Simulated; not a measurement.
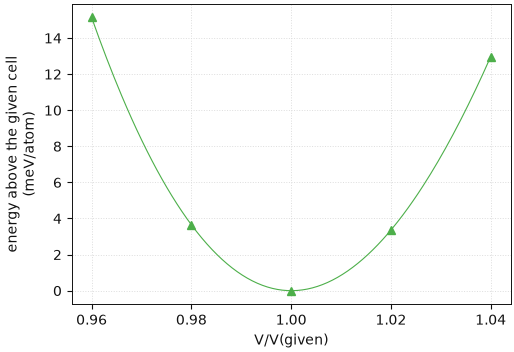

The figure shows the energy above the given cell against V/V(given) for LuSi₂Ru₂, space group I4/mmm (No. 139) (cell built by us, not taken from a database).

The given structure:
```xyz
5
Lattice="-2.0425 2.0425 4.6552 2.0425 -2.0425 4.6552 2.0425 2.0425 -4.6552" Properties=species:S:1:pos:R:3 pbc="T T T"
Lu    0.0000    0.0000    0.0000
Ru    0.0000    2.0425    2.3276
Ru    2.0425    0.0000    2.3276
Si    0.0000    0.0000    3.4512
Si    0.0000    0.0000    5.8593
```

Computed with an electronic-structure code: plane-wave density functional theory, PAW datasets, Gaussian smearing 0.05 eV: equation of state, the given zero-pressure cell scaled in volume with shape and atoms relaxed. Level: LDA, no spin polarisation. The state reached is without moments.

exact exchange fraction 0; fraction rule fixed; exchange screening 0 1/Å; wave cutoff 420 eV; k mesh 8×8×8.

V(given) is 15.54 Å³/atom.

From this curve and the settings, what does the calculation give for the pressure at the same points?

The pressure falls from 8.11 GPa at V/V(given) 0.96 to −6.45 GPa at 1.04, and changes sign near 1.00.

```
V/V(given)  pressure (GPa)
      0.96            8.11
      0.98            3.82
      1.00            0.00
      1.02           -3.41
      1.04           -6.45
```

Limits of the calculation: no spin-orbit coupling, which matters for these elements.

Cost: 5 of the runs behind this (LDA fixed-volume relaxation; inputs of 5 atoms) took 6.8 to 7.7 s of wall time each (median 7.1 s), on 8 threads of Arm Neoverse V2. Launch command: `dft run input.yaml --threads 8 --pin off --max-ram 12288MiB --backend cpu --events-out ev --progress --plain --runs-dir out`. The hosts were shared with other jobs. The program was a development build.
